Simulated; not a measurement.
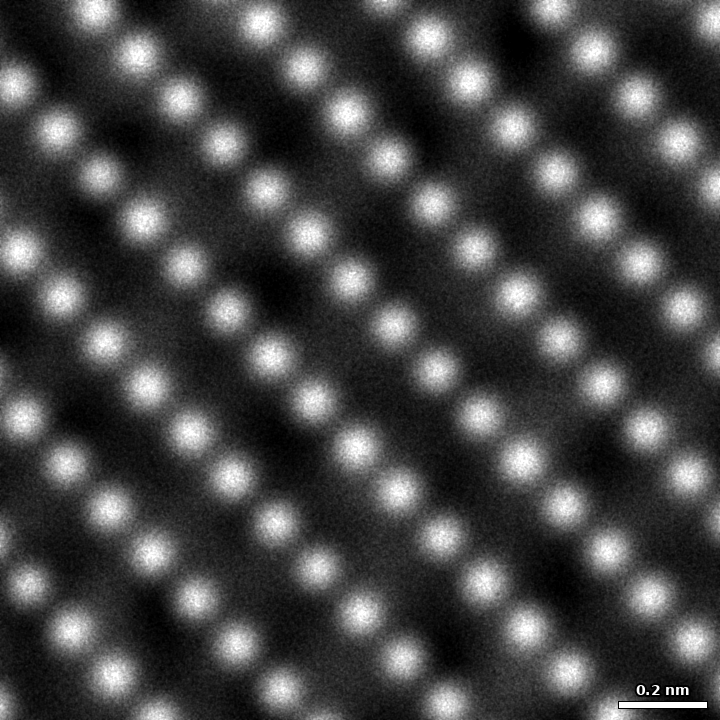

HAADF-like image of Ta (P6_3/mmc, No. 194) along [210]. Simulation: incoherent imaging, intensity Z^1.8 per atom, probe width 0.81 Å, thin sample. The probe carries 15 % of its weight in a tail 2.5 times as wide. Shot noise and the speckle of an amorphous layer were added. Model: the geometry relaxed at fixed volume with DFT HSE06, scalar-relativistic, plane waves, PAW; the starting structure was generated, so it need not be a known form of this composition.

What can be read from this image?

Answer. The columns repeat on a rectangular net of 1.44 × 2.57 Å (plane group p2mm). All columns are alike (Ta). The shortest distance between visible columns is 1.44 Å in projection. Along the beam the structure repeats every 4.98 Å (by the cell; the image doesn't show it).

Run time: the HSE06 fixed-volume relaxation behind this (2 atoms in its input) took 1.7 min (wall time) on 4 threads (processor not recorded). The program was a development build.
